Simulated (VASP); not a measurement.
```
Na Sb
1.0
     7.46169    0.00000    0.00000
     0.00000    7.46169    0.00000
     0.00000    0.00000    7.46169
Na Sb
12 4
Direct
  0.25000 0.25000 0.25000
  0.75000 0.75000 0.25000
  0.75000 0.25000 0.75000
  0.25000 0.75000 0.75000
  0.75000 0.25000 0.25000
  0.25000 0.75000 0.25000
  0.25000 0.25000 0.75000
  0.75000 0.75000 0.75000
  0.50000 0.00000 0.00000
  0.00000 0.50000 0.00000
  0.00000 0.00000 0.50000
  0.50000 0.50000 0.50000
  0.00000 0.00000 0.00000
  0.50000 0.50000 0.00000
  0.50000 0.00000 0.50000
  0.00000 0.50000 0.50000
```

Space group Fm-3m; started from the cubic alkali pnictide (D0_3 / full Heusler) prototype, which need not be the ambient phase.

All numbers below come from VASP, DFT, LDA, plane waves, PAW.

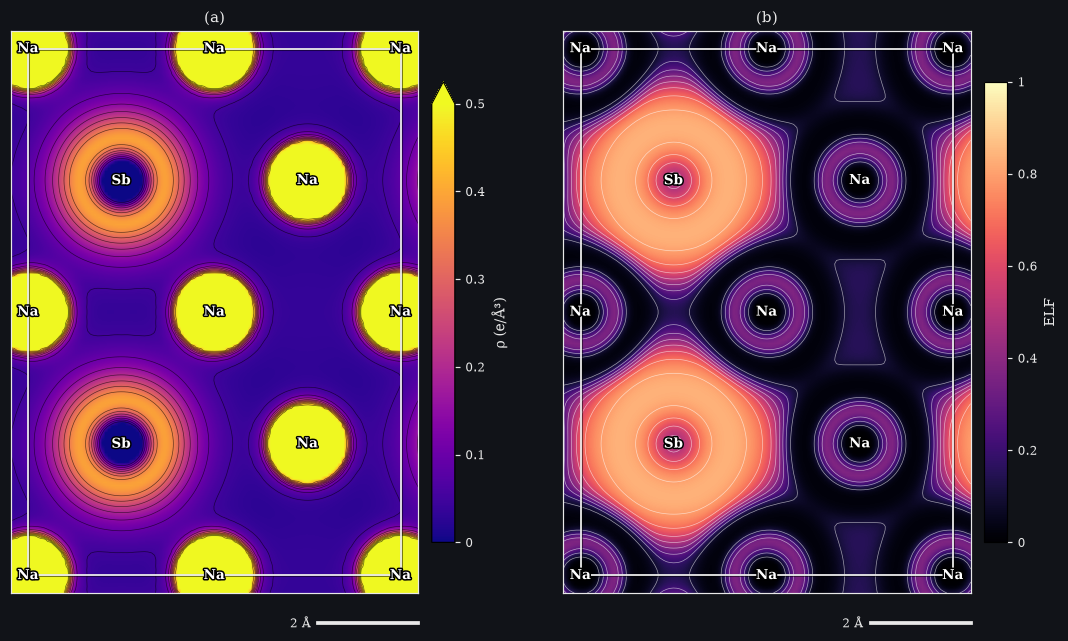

Na3Sb. (a) valence charge density (pseudo); (b) ELF on the (011) plane of the conventional cell.

> Interpret the plot.

- The section cuts through Na and Sb sites.
- Na–Sb (3.23 Å): ρ at the midpoint is about 0.13 e/Å³, with its minimum of 0.08 e/Å³ about 1.2 Å from Na; the ELF is about 0.70 at the midpoint.
- Na–Sb (3.73 Å): ρ at the midpoint is about 0.08 e/Å³, with its minimum of 0.04 e/Å³ about 1.3 Å from Na; the ELF is about 0.65 at the midpoint.
- Between the atoms the lowest density in this plane is 0.03 e/Å³.

> Does the calculation make it a metal, or give it a gap?

It is gapped, with a Kohn–Sham gap of 0.37 eV at the computed k-points, an upper bound to the gap of this method.

Run time: the LDA single point behind this (4 atoms in its input) took 36 s (wall time) on one MPI rank of Intel Xeon Platinum 8488C. The command was `mpirun -np 1 vasp_std`. The host was shared, so the time is rough.
